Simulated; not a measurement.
Consider YN.

Input

```
crystal:
  lattice:
    - [0.0, 2.4480481427, 2.3746066984]
    - [2.4480481427, 0.0, 2.3746066984]
    - [2.4480481427, 2.4480481427, 0.0]
  atoms:
    - { symbol: "Y", position: [0.0, 0.0, 0.0] }
    - { symbol: "N", position: [0.5, 0.5, 0.5] }
kpoints:
  mp_grid: { grid: [10, 10, 10] }
  band_path:
    path:
      - [0.0, 0.0, 0.0]
      - [0.5, 0.0, 0.5]
      - [0.625, 0.25, 0.625]
      - [0.375, 0.375, 0.75]
      - [0.5, 0.5, 0.5]
      - [0.5, 0.25, 0.75]
      - [0.5, 0.5, 0.0]
    npoints: 1
hamiltonian:
  xc: pbe
scf:
  occupations: { method: fermi_dirac, width: 0.02 }
  n_extra_bands: 4
output:
  forces: true
  stress: true
  eigenvalues: true
  write_density: true
  write_potential: true
  elf: true
  volumetric_format: npy
```

Command:

```sh
dft run input.yaml --threads 2 --pin off --max-ram 29491MiB --backend cpu --events-out ev --progress --plain --runs-dir out
```

Below, planes, directions and counts refer to the conventional cell (a = 3.46 Å, b = 3.46 Å, c = 4.75 Å, α = 90.00°, β = 90.00°, γ = 90.00°).

Space group I4/mmm; started from the rocksalt prototype, which need not be the ambient phase; changed on purpose from its base cell (uniaxial z strain -3.0%); computed pressure about 7 GPa in this cell.

These are results of an electronic-structure code, DFT, PBE, plane waves, PAW, not measurements.

Predict the valence pseudo-density and electron localisation function between the atoms.

Y–N (2.37 Å): ρ at the midpoint is about 0.4 e/Å³; the ELF peaks at about 0.80 in the valence shell of N, 0.7 Å from its nucleus, and drops to about 0.15 between the two atoms (a closed-shell, largely ionic contact).
Y–N (2.45 Å): ρ is about 0.34 e/Å³ halfway; the ELF peaks at about 0.80 in the valence shell of N, 0.7 Å from its nucleus, and drops to about 0.15 between the two atoms (an ionic contact with no shared pair).

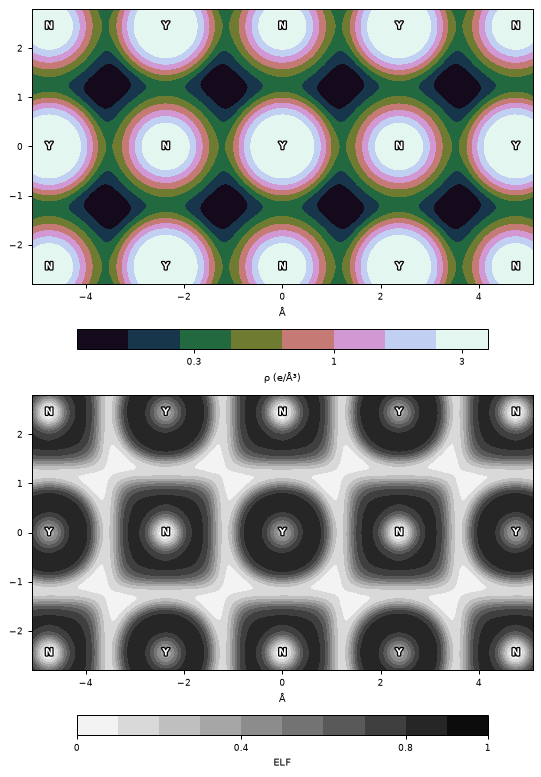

Computed valence pseudo-density and electron localisation function on the (110) plane of the conventional cell, in this order. 

Timing: the PBE single point behind this (2 atoms in its input) took 1.1 s on 2 threads of AMD EPYC 7R13 (Zen 3), with a peak memory of 0.46 GiB. The host was shared, so the time is rough. The program was a development build.
